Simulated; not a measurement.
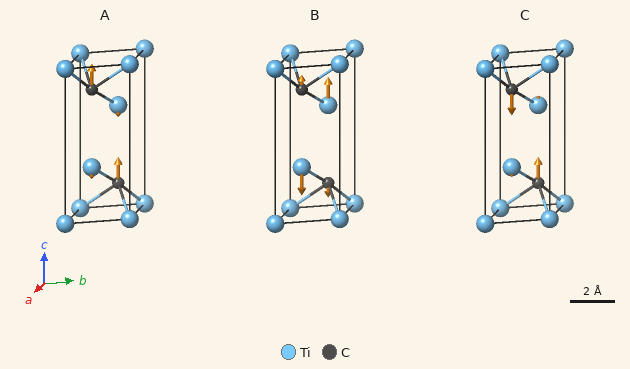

Modes of solid Ti3C2 (a generated structure), space group P-3m1 (No. 164), at the zone centre. The orange arrows are the displacements of the atoms (eigenvector over the root of the mass), of arbitrary overall length and sign. A ball-and-stick model of the cell of the calculation, seen slightly off an axis.

Level of theory: DFT PBE, scalar-relativistic, plane waves, PAW.

The frequencies depend somewhat on the k-mesh and the smearing.

Question: Which are infrared-active and which Raman-active?

Answer: A is A₂u, infrared-active by symmetry (502 cm⁻¹). B is A₁g, Raman-active by symmetry (268 cm⁻¹). C is A₁g, Raman-active by symmetry (616 cm⁻¹). The crystal has a centre of inversion, so no mode is both. In a metal the free carriers screen the infrared response.

Cost: the PBE phonon run behind this needed 41 min of wall time on one thread of Intel Xeon Platinum 8259CL (Skylake/Cascade Lake), with a peak memory of 1.9 GiB. The host was shared, so the time is rough. The program was a development build.
